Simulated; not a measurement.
**AlGa3N4: band-structure calculation**

System: AlGa3N4 (8 atoms in the cell).
Method: DFT r2SCAN, scalar-relativistic, plane waves, PAW, no spin polarisation.

The structure was made by a generator, so it may or may not be a known phase. Figures and captions count atoms from 1; the log counts them from 0 in places.

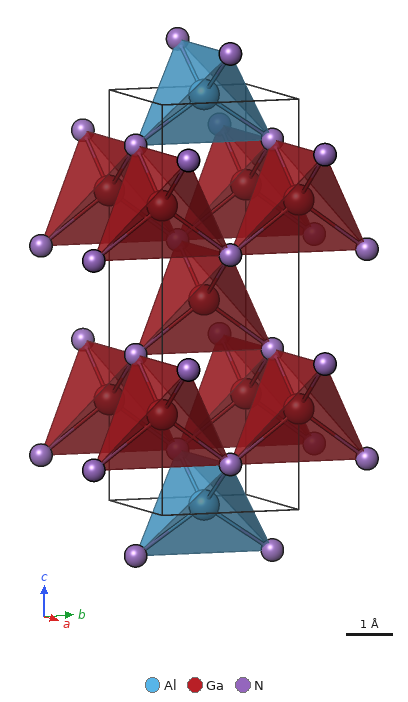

**Figure 1.** The structure (polyhedral view of the cell of the calculation, seen slightly off an axis; polyhedra are completed across the faces of the cell).

Input file:
```yaml
crystal:
  lattice:
    - [3.1929258782, 0.0, 0.0]
    - [0.0, 3.1929258782, 0.0]
    - [0.0, 0.0, 9.0066911826]
  atoms:
    - { symbol: Al, position: [0.5, 0.5, 0.0] }
    - { symbol: Ga, position: [0.0, 0.0, 0.7545476341] }
    - { symbol: Ga, position: [0.0, 0.0, 0.2454523659] }
    - { symbol: Ga, position: [0.5, 0.5, 0.5] }
    - { symbol: "N", position: [0.5, 0.0, 0.8830153804] }
    - { symbol: "N", position: [0.0, 0.5, 0.1169846196] }
    - { symbol: "N", position: [0.5, 0.0, 0.3728708887] }
    - { symbol: "N", position: [0.0, 0.5, 0.6271291113] }
basis:
  ecutwfc: 500
kpoints:
  mp_grid: { grid: [8, 8, 4] }
  band_path:
    path:
      - [[0.0, 0.0, 0.0], [0.0, 0.5, 0.0], [0.5, 0.5, 0.0], [0.0, 0.0, 0.0], [0.0, 0.0, 0.5], [0.0, 0.5, 0.5], [0.5, 0.5, 0.5], [0.0, 0.0, 0.5]]
      - [[0.0, 0.5, 0.0], [0.0, 0.5, 0.5]]
      - [[0.5, 0.5, 0.0], [0.5, 0.5, 0.5]]
    npoints: 14
hamiltonian:
  xc: r2scan
scf:
  occupations: { method: gaussian, width: 0.02 }
  n_extra_bands: 20
output:
  forces: true
  stress: true
  eigenvalues: true
  populations: true
  dos: { projected: true, de: 0.02, nscf_kmesh: { grid: [12, 12, 6] } }
  bader: true
  write_density: true
  write_potential: true
  elf: true
  volumetric_format: npy
```

Launch command:
```bash
dft run input.yaml --threads 1 --pin off --max-ram 2560MiB --backend cpu --events-out ev --progress --plain --runs-dir out
```

Log:
```
scf.n_extra_bands = 20 over 31 filled bands (N_el = 62.0): the run solves 51 bands
Engine: dft, x86_64-unknown-linux-gnu
Pseudopotentials: kind: paw
Pseudopotential: Al, paw, valence charge 3, recommended cutoff 500 eV (meta_gga), Al.paw
Pseudopotential: Ga, paw, valence charge 13, recommended cutoff 500 eV (meta_gga), Ga.paw
Pseudopotential: N, paw, valence charge 5, recommended cutoff 500 eV (meta_gga), N.paw
Functional definition: r2SCAN
  parameter k0 = 0.174
  parameter k1 = 0.065
  parameter a1 = 4.9479
  exchange = r2scan_x(k0 = k0, k1 = k1, a1 = a1)
  correlation = r2scan_c
Crystal: 8 atoms, lattice volume = 91.821 Å³
Basis set: ecut = 500 eV, 2301 PW (Γ), exchange–correlation on 96×96×288 points (64 copies of the dense FFT grid, shifted against one another)
Bands: 51, of which v1, the nominal top of the filled ones, is band 31 counted from 1 (30 counted from 0)
Symmetry: 8 space group operations
Space group: P-4m2 (ITA 115), of the structure as read, at distance tolerance 4.5e-5 Å
k-points: 45 of 256 (time reversal used)
Non-local potential: Al, projectors of the file, l = 0: 2, l = 1: 2, l = 2: 1
Non-local potential: Ga, projectors of the file, l = 0: 2, l = 1: 2, l = 2: 3, l = 3: 1
Non-local potential: N, projectors of the file, l = 0: 2, l = 1: 2, l = 2: 1
PAW form: soft (Blöchl's): semilocal exchange-correlation on the pseudo side does not see the compensation charge
PAW frozen core: Al, regenerated for the run's functional (the file was generated under x = pbe(κ = 0.804, μ = 0.2195149727645171), c = pbe(β = 0.06672455060314922))
PAW frozen core: Ga, regenerated for the run's functional (the file was generated under x = pbe(κ = 0.804, μ = 0.2195149727645171), c = pbe(β = 0.06672455060314922))
PAW frozen core: N, regenerated for the run's functional (the file was generated under x = pbe(κ = 0.804, μ = 0.2195149727645171), c = pbe(β = 0.06672455060314922))
PAW one-centre angular grid: Al, 302 points (default); XC on 160 Gauss nodes
PAW one-centre angular grid: Ga, 590 points (default); XC on 160 Gauss nodes
PAW one-centre angular grid: N, 302 points (default); XC on 160 Gauss nodes
Initial density: superposition of atomic densities (neutral atoms: chi_scale 0, normalization atom), corrected by the library's trained network
Initial wavefunctions: pseudopotential atomic-orbital guess
Functional: x = r2scan, c = r2scan; τ floored in thin density (d = 2e-4 eV/Å³)
SCF iter   1: F=—  HF=-13457.341496 eV  |F-HF|=—  |Δ(HF+E_count)|=         —  Δρ=1.10e-2  dr2=5.25e-2  dr2_τ=3.99e-1  ethr=1.77e-3  ⟨swp⟩=5.6  Hψ=9500  notcnv=0  defer=97
preconditioner: auto → Resta (q_TF=auto, 2.555 Å⁻¹)  ε∞=3.2  [insulator: Δε(μ)=2.456 eV  Ē_g=20.592 eV  σ=0.020 eV  W_gap=1.00  n_scr=26 (ndim 8)  ℏωp=30.5 eV  f_vac=0.000  D(μ)=0.00/eV (n_scr^D=0)  ε∞_Penn≈3.2]
SCF iter   2: F=—  HF=-13457.495579 eV  |F-HF|=—  |Δ(HF+E_count)|=   1.54e-1  Δρ=5.35e-3  dr2=1.79e-2  dr2_τ=4.28e-4  ethr=8.46e-5  ⟨swp⟩=2.9  Hψ=4467  notcnv=0  defer=645
SCF iter   3: F=—  HF=-13457.494274 eV  |F-HF|=—  |Δ(HF+E_count)|=   1.30e-3  Δρ=3.27e-3  dr2=4.25e-3  dr2_τ=2.21e-4  ethr=2.89e-5  ⟨swp⟩=3.0  Hψ=3199  notcnv=0  defer=645
SCF iter   4: F=—  HF=-13457.494213 eV  |F-HF|=—  |Δ(HF+E_count)|=   6.07e-5  Δρ=3.24e-4  dr2=7.99e-5  dr2_τ=4.05e-5  ethr=6.86e-6  ⟨swp⟩=3.0  Hψ=3173  notcnv=0  defer=645
SCF iter   5: F=—  HF=-13457.494233 eV  |F-HF|=—  |Δ(HF+E_count)|=   1.92e-5  Δρ=1.41e-4  dr2=1.06e-5  dr2_τ=1.44e-6  ethr=1.29e-7  ⟨swp⟩=2.0  Hψ=3042  notcnv=0  defer=645
SCF iter   6: F=—  HF=-13457.494239 eV  |F-HF|=—  |Δ(HF+E_count)|=   6.34e-6  Δρ=6.49e-5  dr2=4.23e-6  dr2_τ=4.99e-7  ethr=1.72e-8  ⟨swp⟩=2.2  Hψ=2656  notcnv=0  defer=645
SCF iter   7: F=—  HF=-13457.494238 eV  |F-HF|=—  |Δ(HF+E_count)|=   5.19e-7  Δρ=1.92e-5  dr2=4.19e-7  dr2_τ=2.44e-8  ethr=6.82e-9  ⟨swp⟩=2.0  Hψ=2170  notcnv=0  defer=645
SCF iter   8: F=-13457.494238 eV  HF=-13457.494238 eV  |F-HF|=1.85e-8  |Δ(HF+E_count)|=   4.37e-8  Δρ=6.52e-6  dr2=3.94e-8  dr2_τ=2.46e-9  ethr=1.61e-10  ⟨swp⟩=13.8  Hψ=15899  notcnv=0
SCF 1 converged in 8 iterations: F = -13457.494238 eV  dr2 = 3.94e-8
  greatest PAW one-centre occupation: 0.995 electrons in one spin orbital (limit 2), on the Ga atom at site 2 (counted from 0), in its partial waves of l = 2
NSCF: frozen V_eff on 129 k-points
NSCF: frozen V_eff on 112 k-points
SCF converged after 8 iterations
Free energy (F): -13457.494238 eV
Harris-Foulkes:  -13457.494238 eV  (|F-HF|=1.85e-8)
Internal energy: -13457.494238 eV  (E = F + TS)
E sigma→0 (E₀):  -13457.494238 eV
Fermi energy:    9.681731 eV
--- Per-component energies (eV) ---
  E_band       = -69.610245
  E_kinetic    = 896.420266
  E_local      = -6947.472883  (includes V_loc(G=0)·N_el)
  E_nonlocal   = 1482.845358
  E_hartree    = 3198.352686
  E_xc         = -462.250513
  E_vxc        = -547.468024  (∫ρ·V_xc dr)
  E_paw        = -7014.132867  (= ΣΔE_a)
  E_vpaw       = -1380.527013  (= ΣTr[D̂ρ^β])
  E_aug_tail   = -0.000059  (compensation charges beyond the density's cutoff)
  E_vtau       = 29.880523  (kinetic-family band-sum trace: ∫τ·v_τ [+ j·A + Jᵃ·Aᵃ] dr)
  E_ewald      = -4609.118650
  E_core_change = -2.137576  (= ΣΔE_core)
  E_smearing   = -0.000000  (= −TS)
  E_closure    = 0.000000  (closes the sum)
  Σ components = -13457.494238   (vs F -13457.494238, Δ=0.00e0)
--- Forces (eV/Å), atoms counted from 1 ---
  atom   1  Al     0.00000000     0.00000000     0.00000000
  atom   2  Ga     0.00000000     0.00000000    -0.02818519
  atom   3  Ga     0.00000000     0.00000000     0.02818519
  atom   4  Ga     0.00000000     0.00000000     0.00000000
  atom   5  N     -0.00000000     0.00000000    -0.08649404
  atom   6  N     -0.00000000     0.00000000     0.08649404
  atom   7  N     -0.00000000     0.00000000    -0.00216700
  atom   8  N      0.00000000     0.00000000     0.00216700
  max |Σ_I F_I| component: 1.39e-17 eV/Å
--- Stress (GPa, compression-positive) ---
       -5.783964       0.000000      -0.000000
        0.000000      -5.783964       0.000000
       -0.000000       0.000000      -5.730337
  P = ⅓ Tr σ = -5.7661 GPa (-57.661 kbar)
--- Band table (eV; the first three rows and the last of 45) ---
  k-point 0: bands = ["-7.9036", "-7.2134", "-7.1731", "-6.4904", "-5.2541", "-5.2541", "-5.1863", "-5.1697", "-5.1697", "-5.1640", "-5.0477", "-5.0477", "-5.0249", "-5.0151", "-4.9737", "-4.9599", "-4.9170", "-4.8225", "-3.7060", "2.5777", "4.6860", "5.4103", "5.8778", "5.8778", "6.8665", "6.8665", "7.1757", "7.1757", "8.3420", "8.4363", "8.4363", "10.9271", "12.2848", "13.7585", "13.8300", "15.9082", "16.5833", "17.3985", "19.6925", "19.6925", "19.8425", "20.4133", "20.6392", "21.1609", "21.1609", "21.6636", "21.8716", "21.8716", "23.6294", "23.6294", "26.8027"]
  k-point 1: bands = ["-7.8463", "-7.4347", "-7.0192", "-6.4871", "-5.2551", "-5.2551", "-5.2126", "-5.1679", "-5.1679", "-5.1636", "-5.0738", "-5.0485", "-5.0485", "-5.0016", "-4.9737", "-4.9599", "-4.9170", "-4.6484", "-3.8321", "2.7617", "4.1479", "5.9495", "5.9495", "6.0145", "6.5615", "6.5615", "7.5097", "7.5097", "7.9116", "8.3327", "8.3327", "11.3862", "12.4508", "13.3365", "13.5565", "15.9712", "16.5633", "17.7951", "19.4865", "19.7912", "19.7912", "20.1895", "20.8236", "20.8236", "21.2918", "21.8670", "22.2519", "22.2519", "23.4791", "23.4791", "25.7284"]
  k-point 2: bands = ["-7.7212", "-7.6300", "-6.9592", "-6.4837", "-5.2560", "-5.2560", "-5.2357", "-5.1661", "-5.1661", "-5.1631", "-5.0881", "-5.0494", "-5.0494", "-5.0002", "-4.9737", "-4.9600", "-4.9170", "-4.4360", "-4.0217", "3.0715", "3.6599", "6.0868", "6.0868", "6.3060", "6.3060", "6.6734", "7.2926", "7.8041", "7.8041", "8.1536", "8.1536", "12.0591", "12.6045", "12.9582", "13.0295", "16.0560", "16.4894", "18.6315", "18.6962", "19.9395", "19.9395", "20.2410", "20.5331", "20.5331", "21.2459", "22.6216", "22.6216", "23.2429", "23.2429", "23.5039", "23.5207"]
  k-point 44: bands = ["-6.8972", "-6.8972", "-6.3909", "-6.3909", "-5.1734", "-5.1641", "-5.1489", "-5.0740", "-5.0740", "-5.0145", "-5.0085", "-4.9869", "-4.9782", "-4.9330", "-4.9195", "-3.8686", "-3.8686", "-3.2965", "-3.2965", "2.4745", "2.6943", "2.7497", "3.4834", "5.1651", "5.3587", "5.3587", "5.4274", "5.5061", "5.5093", "5.5614", "5.5614", "13.3177", "13.3177", "13.5828", "13.5828", "16.1962", "16.4549", "16.4913", "18.6218", "20.4675", "20.7947", "21.1438", "21.2562", "21.2562", "21.5314", "22.1594", "22.1594", "23.7636", "23.7722", "23.8290", "24.3683"]
--- Löwdin populations: 8 sites ---
  site symbol       q [e]
     0     Al      1.8576
     1     Ga     12.2122
     2     Ga     12.2122
     3     Ga     12.1969
     4      N      5.9071
     5      N      5.9071
     6      N      5.7623
     7      N      5.7623
  spilling = 0.002940 (of n_electrons = 62.000000)
--- Bader charges: 8 sites ---
  site symbol  charge [e]  shift [e]
     0     Al      2.4743     0.0012
     1     Ga      1.6218     0.0115
     2     Ga      1.6218     0.0115
     3     Ga      1.6332     0.0117
     4      N     -2.0419     0.0050
     5      N     -2.0419     0.0050
     6      N     -1.6337     0.0117
     7      N     -1.6337     0.0117
  estimated error of the sums over rays = 3.5e-4 e
```

File populations.tsv:
```
# site	symbol	l	j	q
# orbitals = lowdin
# n_electrons = 62.000000
# spilling = 0.002940
0	Al	0_3S	-	0.558632
0	Al	1_3P	-	1.298976
1	Ga	0_4S	-	0.808174
1	Ga	1_4P	-	1.423250
1	Ga	2_3D	-	9.980801
2	Ga	0_4S	-	0.808174
2	Ga	1_4P	-	1.423250
2	Ga	2_3D	-	9.980801
3	Ga	0_4S	-	0.809829
3	Ga	1_4P	-	1.406400
3	Ga	2_3D	-	9.980630
4	N	0_2S	-	1.422089
4	N	1_2P	-	4.484974
5	N	0_2S	-	1.422089
5	N	1_2P	-	4.484974
6	N	0_2S	-	1.425899
6	N	1_2P	-	4.336426
7	N	0_2S	-	1.425899
7	N	1_2P	-	4.336426
```

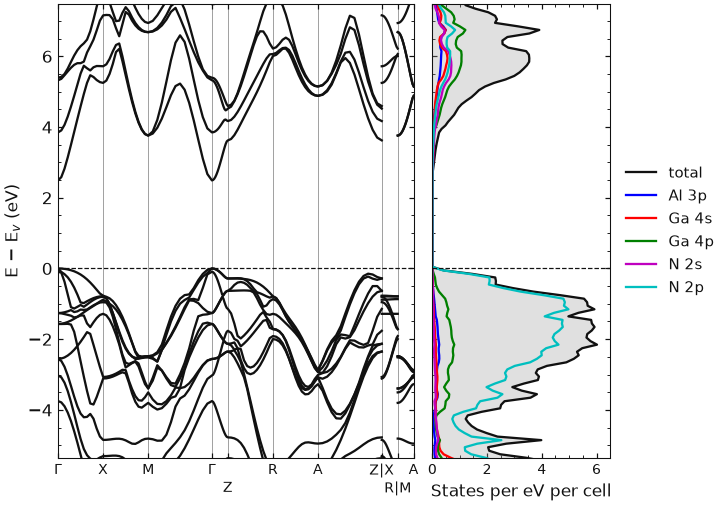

**Figure 2.** Band structure along Γ–X–M–Γ–Z–R–A–Z|X–R|M–A and density of states (projected on Löwdin-orthogonalised atomic shells), with energies from the valence-band top. There is a gap of 2.49 eV on this path, direct, at Γ.

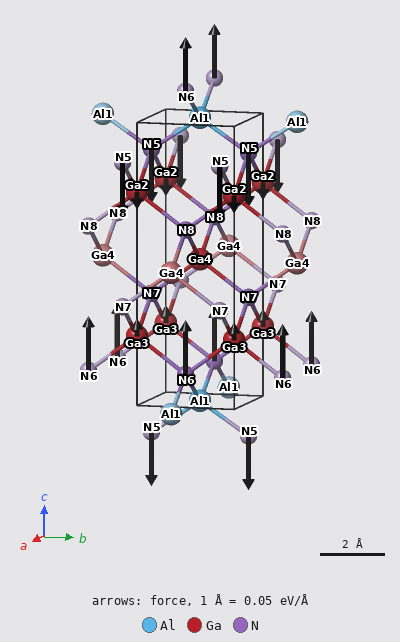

**Figure 3.** Forces on the atoms as black arrows (ball-and-stick view of the cell of the calculation, seen slightly off an axis; neighbours outside the cell are drawn fainter; atoms are numbered from 1 in the order of the input); the smallest are left out. The largest act on N5, N6 (0.09 eV/Å); Ga2, Ga3 (0.03 eV/Å). The geometry is not a stationary point of this energy.

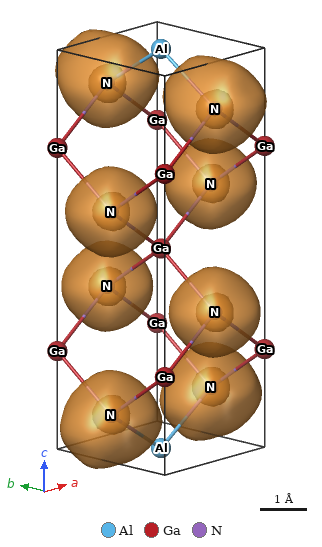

**Figure 4.** Isosurface of the ELF at 0.65 (orange), seen at an oblique angle. Only the valence region is drawn (cores and ρ < 0.01 e/Å³ removed). Sticks mark near contacts. The outline is the cell set on symmetry axes. Along the contacts the grid gives the following. Al–N (1.91 Å): the ELF peaks at about 0.90 between the atoms, which marks a shared but strongly polarised pair. Ga–N (1.96 Å): the ELF is about 0.50 at the midpoint. The fields are those of the smooth PAW valence density.

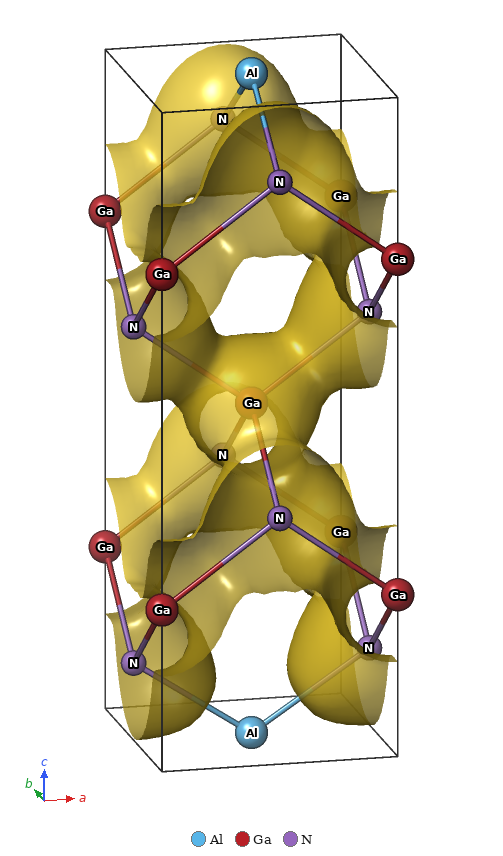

**Figure 5.** Isosurface of the valence charge density (pseudo) at 0.4 e/Å³ (yellow), seen slightly off an axis. Sticks mark near contacts. The outline is the cell set on symmetry axes. At this value the density is joined into sheets; it holds about 85 % of the electrons treated as valence (semicore included). On the grid the lowest density along these lines, outside the cores, is 0.56 e/Å³ (Al–N, 1.91 Å) and 0.7 e/Å³ (Ga–N, 1.96 Å).

Key numbers:

| quantity | value |
| --- | --- |
| outcome | converged |
| space group (tolerance 0.01 Å) | P-4m2 (115) |
| electrons treated | 62 |
| free energy | −13457.4942 eV |
| Fermi energy | 9.682 eV |
| gap on the k-point mesh | 2.49 eV |
| gap on the band path | 2.49 eV |
| pressure | −5.77 GPa |
| largest force (length of the vector) | 0.086 eV/Å |
| hardware | 1 thread of AMD EPYC (Zen 5), 24 GiB of memory available, shared host |
| wall time | 1.7 min |
| peak memory | 0.83 GiB |

Notes:

The cell is under a tension of 5.8 GPa at this level, so it is not at its volume of zero pressure.
